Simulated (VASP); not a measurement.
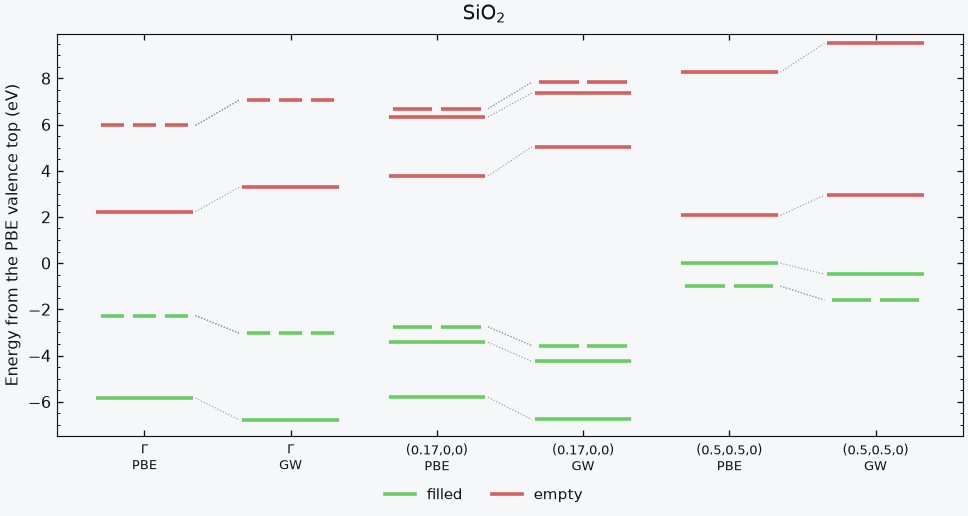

Kohn-Sham (PBE) and quasiparticle levels side by side at points of the k mesh; filled and empty levels have different colours.

System: SiO₂, space group Fm-3m (No. 225), 3 atoms in the cell, fluorite type.

```yaml
crystal:
  lattice:
    - [0.00000, 2.26417, 2.26417]
    - [2.26417, 0.00000, 2.26417]
    - [2.26417, 2.26417, 0.00000]
  atoms:
    - { symbol: Si, position: [0.00000, 0.00000, 0.00000] }
    - { symbol: O, position: [0.25000, 0.25000, 0.25000] }
    - { symbol: O, position: [0.75000, 0.75000, 0.75000] }
```

Method: G0W0 on PBE, plane waves, PAW, 6×6×6 k mesh, 500 eV cutoff, Gaussian smearing of 0.01 eV (VASP 6.6.1).

> By how much does GW open the gap?

The gap on the mesh goes from 2.07 eV in PBE to 3.42 eV, an opening of 1.35 eV.

> How is the correction shared between the two band edges?

The valence top moves by −0.48 eV and the conduction bottom by +0.87 eV.

These values hold for 69 empty bands and a screening cutoff of 120 eV on this mesh, not for the basis limit.
